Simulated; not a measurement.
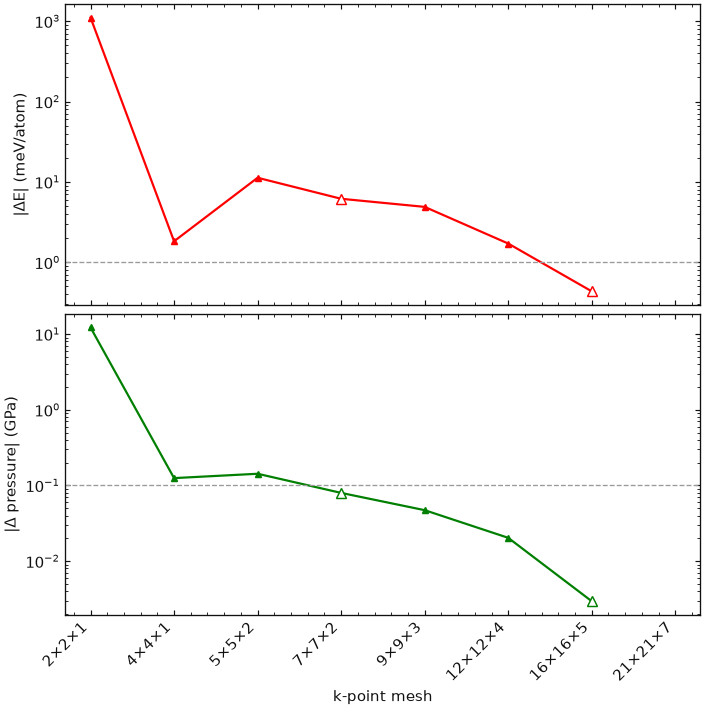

Scan of the k-point mesh.
C (P6_3/mmc, 4 atoms in the cell); the program, DFT, r2SCAN, plane waves (500 eV) with PAW, scalar-relativistic; Fermi–Dirac smearing of 0.05 eV.
ΔE is the free energy less its value at the densest setting, 21×21×7.
Dashed lines or grey bands mark the tolerance: 1 meV/atom and 0.1 GPa.
On logarithmic panels, open markers lie below the reference value and filled ones above.

**From which setting is the free energy converged to 1 meV/atom?**

The free energy is within 1 meV/atom of the densest setting's value from 16×16×5 on. It is off by 1100 meV/atom at 2×2×1, 6.2 meV/atom at 7×7×2 and 1.7 meV/atom at 12×12×4.

**And the pressure, to 0.1 GPa?**

The pressure is within 0.1 GPa of the densest setting's value from 7×7×2 on. It is off by 12 GPa at 2×2×1, 0.12 GPa at 4×4×1 and 0.14 GPa at 5×5×2.

Cost: 8 timed runs behind this (inputs of 4 atoms) took 0.69 to 4.3 s of wall time each (median 1.1 s), on 2 threads of Intel Xeon Platinum 8375C (Ice Lake). The hosts were shared, so the times are rough. The program was a development build.
